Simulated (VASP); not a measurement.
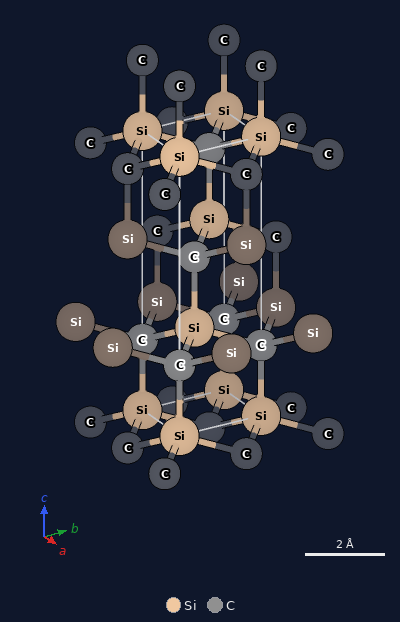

Fig. 1: The structure as given in the input (ball-and-stick view of the cell 3 times as large as that of the calculation, set on its symmetry axes, seen slightly off an axis; neighbours outside the cell are drawn fainter). Near neighbours in the crystal (not all of them lie inside the picture): Si has 4 C at 1.84 to 1.87 Å; C has 4 Si at 1.84 to 1.87 Å.

## Band-structure calculation of SiC

System: SiC (R3m, 2 atoms in the cell).
Method: DFT, PBE, plane waves, PAW (VASP 6.6.1).

The structure was built on a prototype by a generator. The geometry comes from this level: r2SCAN (a point of a series of strains). It belongs to a series of runs on one base structure; here: shear_111 strain -3.8%.

OSZICAR
```
N       E                     dE             d eps       ncg     rms          rms(c)
DAV:   1     0.344060651928E+01    0.34406E+01   -0.40074E+03  2656   0.612E+02
DAV:   2    -0.163836154422E+02   -0.19824E+02   -0.19119E+02  3226   0.112E+02
DAV:   3    -0.169585762622E+02   -0.57496E+00   -0.57388E+00  3136   0.157E+01
DAV:   4    -0.169606161500E+02   -0.20399E-02   -0.20398E-02  2901   0.120E+00
DAV:   5    -0.169606249032E+02   -0.87532E-05   -0.87527E-05  3125   0.722E-02    0.924E+00
DAV:   6    -0.150578803696E+02    0.19027E+01   -0.65735E+00  2891   0.117E+01    0.413E+00
DAV:   7    -0.149947531554E+02    0.63127E-01   -0.43876E-01  3093   0.376E+00    0.186E+00
DAV:   8    -0.149865918213E+02    0.81613E-02   -0.21517E-02  2900   0.976E-01    0.173E-01
DAV:   9    -0.149866986171E+02   -0.10680E-03   -0.16250E-03  3171   0.237E-01    0.114E-01
DAV:  10    -0.149867985253E+02   -0.99908E-04   -0.21863E-04  2825   0.924E-02    0.284E-02
DAV:  11    -0.149868025134E+02   -0.39881E-05   -0.33626E-05  3047   0.322E-02    0.776E-03
DAV:  12    -0.149868026492E+02   -0.13585E-06   -0.16567E-06  2954   0.799E-03    0.143E-03
DAV:  13    -0.149868027197E+02   -0.70462E-07   -0.15271E-07  2894   0.267E-03
   1 F= -.14986803E+02 E0= -.14986803E+02  d E =-.554513E-13
       N       E                     dE             ncg
DAV:   1     0.896475923371E+03   -0.16925E+04      148
DAV:   2     0.794750886049E+03   -0.10173E+03      179
DAV:   3     0.792652173299E+03   -0.20987E+01      168
DAV:   4     0.792645767753E+03   -0.64055E-02      153
DAV:   5     0.792645740640E+03   -0.27113E-04      165
DAV:   6     0.792645740477E+03   -0.16228E-06      158
DAV:   7     0.792645740477E+03   -0.71327E-09      154
```

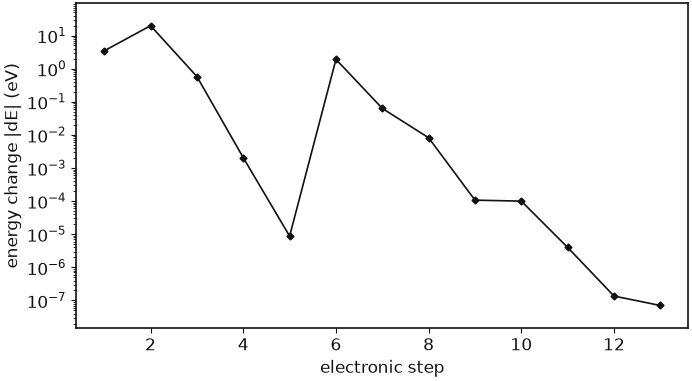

Fig. 2: Convergence of the self-consistent field: energy change |dE| against the electronic step. It takes 13 electronic steps. The density is held fixed in the first few steps, and dE rises again when its update begins.

Parts of OUTCAR
```
k-points           NKPTS =    116   k-points in BZ     NKDIM =    116   number of bands    NBANDS=     11

   NELECT =       8.0000    total number of electrons

   dimension x,y,z NGX =    24 NGY =   24 NGZ =   24
   dimension x,y,z NGXF=    48 NGYF=   48 NGZF=   48

  energy-cutoff  :      520.00
  volume of cell :       19.89
      direct lattice vectors                 reciprocal lattice vectors
    -0.054451309  2.123601039  2.123601039    -0.226581558  0.232544230  0.232544230
     2.123601039 -0.054451309  2.123601039     0.232544230 -0.226581558  0.232544230
     2.123601039  2.123601039 -0.054451309     0.232544230  0.232544230 -0.226581558

 k-points in reciprocal lattice and weights: KPOINTS created by Atomic Simulation Env
   0.00000000  0.00000000  0.00000000       0.001
   0.10000000 -0.00000000 -0.00000000       0.006
   0.20000000 -0.00000000 -0.00000000       0.006
   0.30000000  0.00000000  0.00000000       0.006
   0.40000000 -0.00000000 -0.00000000       0.006
   0.50000000  0.00000000 -0.00000000       0.003
   0.10000000  0.10000000 -0.00000000       0.006
   0.20000000  0.10000000 -0.00000000       0.012
   0.30000000  0.10000000 -0.00000000       0.012
   0.40000000  0.10000000 -0.00000000       0.012
   0.50000000  0.10000000  0.00000000       0.012
  -0.40000000  0.10000000  0.00000000       0.012
  -0.30000000  0.10000000  0.00000000       0.012
  -0.20000000  0.10000000 -0.00000000       0.012
  -0.10000000  0.10000000  0.00000000       0.006
   0.20000000  0.20000000 -0.00000000       0.006
   0.30000000  0.20000000 -0.00000000       0.012
   0.40000000  0.20000000 -0.00000000       0.012
   0.50000000  0.20000000 -0.00000000       0.012
  -0.40000000  0.20000000 -0.00000000       0.012
  -0.30000000  0.20000000  0.00000000       0.012
  -0.20000000  0.20000000  0.00000000       0.006
   0.30000000  0.30000000 -0.00000000       0.006
   0.40000000  0.30000000 -0.00000000       0.012
   0.50000000  0.30000000 -0.00000000       0.012
  -0.40000000  0.30000000  0.00000000       0.012
  -0.30000000  0.30000000  0.00000000       0.006
   0.40000000  0.40000000 -0.00000000       0.006
   0.50000000  0.40000000 -0.00000000       0.012
  -0.40000000  0.40000000  0.00000000       0.006
   0.50000000  0.50000000 -0.00000000       0.003
   0.10000000  0.10000000  0.10000000       0.002
   0.20000000  0.10000000  0.10000000       0.006
   0.30000000  0.10000000  0.10000000       0.006
   0.40000000  0.10000000  0.10000000       0.006
   0.50000000  0.10000000  0.10000000       0.006
  -0.40000000  0.10000000  0.10000000       0.006
  -0.30000000  0.10000000  0.10000000       0.006
  -0.20000000  0.10000000  0.10000000       0.006
  -0.10000000  0.10000000  0.10000000       0.006
   0.20000000  0.20000000  0.10000000       0.006
   0.30000000  0.20000000  0.10000000       0.012
   0.40000000  0.20000000  0.10000000       0.012
   0.50000000  0.20000000  0.10000000       0.012
  -0.40000000  0.20000000  0.10000000       0.012
  -0.30000000  0.20000000  0.10000000       0.012
  -0.20000000  0.20000000  0.10000000       0.012
  -0.10000000  0.20000000  0.10000000       0.012
   0.30000000  0.30000000  0.10000000       0.006
   0.40000000  0.30000000  0.10000000       0.012
   0.50000000  0.30000000  0.10000000       0.012
  -0.40000000  0.30000000  0.10000000       0.012
  -0.30000000  0.30000000  0.10000000       0.012
  -0.20000000  0.30000000  0.10000000       0.012
  -0.10000000  0.30000000  0.10000000       0.012
   0.40000000  0.40000000  0.10000000       0.006
   0.50000000  0.40000000  0.10000000       0.012
  -0.40000000  0.40000000  0.10000000       0.012
  -0.30000000  0.40000000  0.10000000       0.012
  -0.20000000  0.40000000  0.10000000       0.012
  -0.10000000  0.40000000  0.10000000       0.012
   0.50000000  0.50000000  0.10000000       0.006
  -0.40000000  0.50000000  0.10000000       0.012
  -0.30000000  0.50000000  0.10000000       0.012
  -0.20000000  0.50000000  0.10000000       0.012
  -0.10000000  0.50000000  0.10000000       0.006
  -0.40000000 -0.40000000  0.10000000       0.006
  -0.30000000 -0.40000000  0.10000000       0.012
  -0.20000000 -0.40000000  0.10000000       0.012
  -0.30000000 -0.30000000  0.10000000       0.006
  -0.20000000 -0.30000000  0.10000000       0.012
  -0.20000000 -0.20000000  0.10000000       0.006
   0.20000000  0.20000000  0.20000000       0.002
   0.30000000  0.20000000  0.20000000       0.006
   0.40000000  0.20000000  0.20000000       0.006
   0.50000000  0.20000000  0.20000000       0.006
  -0.40000000  0.20000000  0.20000000       0.006
  -0.30000000  0.20000000  0.20000000       0.006
  -0.20000000  0.20000000  0.20000000       0.006
   0.30000000  0.30000000  0.20000000       0.006
   0.40000000  0.30000000  0.20000000       0.012
   0.50000000  0.30000000  0.20000000       0.012
  -0.40000000  0.30000000  0.20000000       0.012
  -0.30000000  0.30000000  0.20000000       0.012
  -0.20000000  0.30000000  0.20000000       0.012
   0.40000000  0.40000000  0.20000000       0.006
   0.50000000  0.40000000  0.20000000       0.012
  -0.40000000  0.40000000  0.20000000       0.012
  -0.30000000  0.40000000  0.20000000       0.012
  -0.20000000  0.40000000  0.20000000       0.012
   0.50000000  0.50000000  0.20000000       0.006
  -0.40000000  0.50000000  0.20000000       0.012
  -0.30000000  0.50000000  0.20000000       0.012
  -0.20000000  0.50000000  0.20000000       0.006
  -0.40000000 -0.40000000  0.20000000       0.006
  -0.30000000 -0.40000000  0.20000000       0.012
  -0.30000000 -0.30000000  0.20000000       0.006
   0.30000000  0.30000000  0.30000000       0.002
   0.40000000  0.30000000  0.30000000       0.006
   0.50000000  0.30000000  0.30000000       0.006
  -0.40000000  0.30000000  0.30000000       0.006
  -0.30000000  0.30000000  0.30000000       0.006
   0.40000000  0.40000000  0.30000000       0.006
   0.50000000  0.40000000  0.30000000       0.012
  -0.40000000  0.40000000  0.30000000       0.012
  -0.30000000  0.40000000  0.30000000       0.012
   0.50000000  0.50000000  0.30000000       0.006
  -0.40000000  0.50000000  0.30000000       0.012
  -0.30000000  0.50000000  0.30000000       0.006
  -0.40000000 -0.40000000  0.30000000       0.006
   0.40000000  0.40000000  0.40000000       0.002
   0.50000000  0.40000000  0.40000000       0.006
  -0.40000000  0.40000000  0.40000000       0.006
   0.50000000  0.50000000  0.40000000       0.006
  -0.40000000  0.50000000  0.40000000       0.006
   0.50000000  0.50000000  0.50000000       0.001

 E-fermi :   9.2981

 k-point     1 :       0.0000    0.0000    0.0000
  band No.  band energies     occupation
      1      -7.1606      2.00000
      2       8.4302      2.00000
      3       8.4302      2.00000
      4       8.8237      2.00000
      5      14.9668      0.00000
      6      15.8727      0.00000
      7      15.8727      0.00000
      8      17.0189      0.00000
      9      23.3039      0.00000
     10      23.3039      0.00000
     11      25.6432      0.00000

 k-point     2 :       0.1000   -0.0000   -0.0000
  band No.  band energies     occupation
      1      -6.9628      2.00000
      2       7.4291      2.00000
      3       8.3114      2.00000
      4       8.6512      2.00000
      5      15.3087      0.00000
      6      16.1276      0.00000
      7      16.1871      0.00000
      8      17.1798      0.00000
      9      22.2627      0.00000
     10      22.4738      0.00000
     11      25.2528      0.00000

 k-point     3 :       0.2000   -0.0000   -0.0000
  band No.  band energies     occupation
      1      -6.3778      2.00000
      2       5.2670      2.00000
      3       8.0386      2.00000
      4       8.3288      2.00000
      5      15.1691      0.00000
      6      16.5378      0.00000
      7      16.9459      0.00000
      8      17.8253      0.00000
      9      21.4422      0.00000
     10      21.9994      0.00000
     11      24.3782      0.00000

 k-point     4 :       0.3000    0.0000    0.0000
  band No.  band energies     occupation
      1      -5.4410      2.00000
      2       2.9113      2.00000
      3       7.7585      2.00000
      4       7.9997      2.00000
      5      14.8310      0.00000
      6      16.4396      0.00000
      7      16.8374      0.00000
      8      18.6356      0.00000
      9      22.1361      0.00000
     10      22.9548      0.00000
     11      24.2215      0.00000

 k-point     5 :       0.4000   -0.0000   -0.0000
  band No.  band energies     occupation
      1      -4.2790      2.00000
      2       0.8207      2.00000
      3       7.5658      2.00000
      4       7.7703      2.00000
      5      14.5885      0.00000
      6      16.0542      0.00000
      7      16.4491      0.00000
      8      18.9075      0.00000
      9      24.0169      0.00000
     10      24.4600      0.00000
     11      25.3526      0.00000

 [... the levels of 110 k-points are left out ...]

 k-point   116 :       0.5000    0.5000    0.5000
  band No.  band energies     occupation
      1      -3.1627      2.00000
      2      -0.0457      2.00000
      3       7.2428      2.00000
      4       7.2428      2.00000
      5      13.8058      0.00000
      6      15.5781      0.00000
      7      15.5781      0.00000
      8      18.6154      0.00000
      9      25.3954      0.00000
     10      26.4325      0.00000
     11      26.4325      0.00000

  Total        1.6054628      1.6054628      1.6054628      0.8277872      0.8277872      0.8277872
  in kB      129.3228181    129.3228181    129.3228181     66.6796993     66.6796993     66.6796993
  external PRESSURE =     129.3228181 kB  Pullay stress =       0.0000000 kB

 POSITION                                       TOTAL-FORCE (eV/Angst)
 -----------------------------------------------------------------------------------
      4.18653      4.18653      4.18653        -0.024568     -0.024568     -0.024568
      1.05440      1.05440      1.05440         0.024568      0.024568      0.024568
 -----------------------------------------------------------------------------------
    total drift:                                0.000065      0.000065      0.000065

  FREE ENERGIE OF THE ION-ELECTRON SYSTEM (eV)
  ---------------------------------------------------
  free  energy   TOTEN  =       -14.9868027197 eV

  energy  without entropy=      -14.9868027197  energy(sigma->0) =      -14.98680272
```

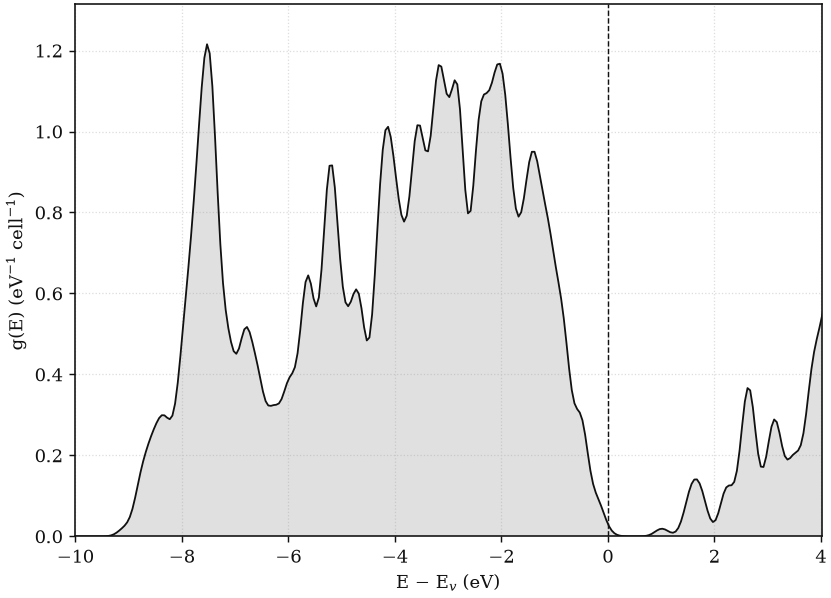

Fig. 3: Density of states (the curve is built from the levels of the k mesh with Gaussians 0.3 eV wide, which also blur the band edges), with energies from the valence-band top. There is a gap of 1.02 eV on the k-point mesh. Small ripples come from the finite k-point mesh.

This output came from the following input.

INCAR
```
ENCUT = 520.000000
SIGMA = 0.020000
EDIFF = 1.00e-07
GGA = PE
PREC = Accurate
IBRION = -1
ISIF = 2
ISMEAR = -1
NBANDS = 11
NELM = 120
NSW = 0
LASPH = .TRUE.
LCHARG = .FALSE.
LWAVE = .FALSE.
LREAL = .FALSE.
```

KPOINTS
```
KPOINTS created by Atomic Simulation Environment
0
Gamma
10 10 10
0 0 0
```

KPOINTS_OPT
```
special points
6
Reciprocal
0.0000000000 0.0000000000 0.0000000000 1
-0.5000000000 -0.5000000000 0.0000000000 1
-0.3750000000 -0.3750000000 0.2500000000 1
-0.3750000000 0.0000000000 0.3750000000 1
0.0000000000 0.0000000000 0.5000000000 1
-0.5000000000 -0.2500000000 0.2500000000 1
```

POSCAR
```
Si C
 1.0000000000000000
    -0.0544513087000000    2.1236010390000000    2.1236010390000000
     2.1236010390000000   -0.0544513087000000    2.1236010390000000
     2.1236010390000000    2.1236010390000000   -0.0544513087000000
 Si  C
   1   1
Cartesian
 -0.0062170117911017 -0.0062170117911017 -0.0062170117911017
  1.0544047041161020  1.0544047041161020  1.0544047041161020
```

Command:
```bash
mpirun -np 1 vasp_std
```

Results in brief

| quantity | value |
| --- | --- |
| outcome | converged |
| space group (tolerance 0.01 Å) | R3m (160) |
| electrons treated | 8 |
| free energy | −14.9868 eV |
| Fermi energy | 9.298 eV |
| band gap | 1.02 eV |
| pressure | 12.93 GPa |
| largest force (length of the vector) | 0.043 eV/Å |
| hardware | 1 CPU thread, shared host |
| wall time | 7.1 s |
| peak memory | 0.15 GiB |

Remarks

The cell is under a pressure of 12.9 GPa at this level, so it is not at its volume of zero pressure.

Hardware used: one MPI rank of Intel Xeon 6975P-C. The machine was shared with other jobs.
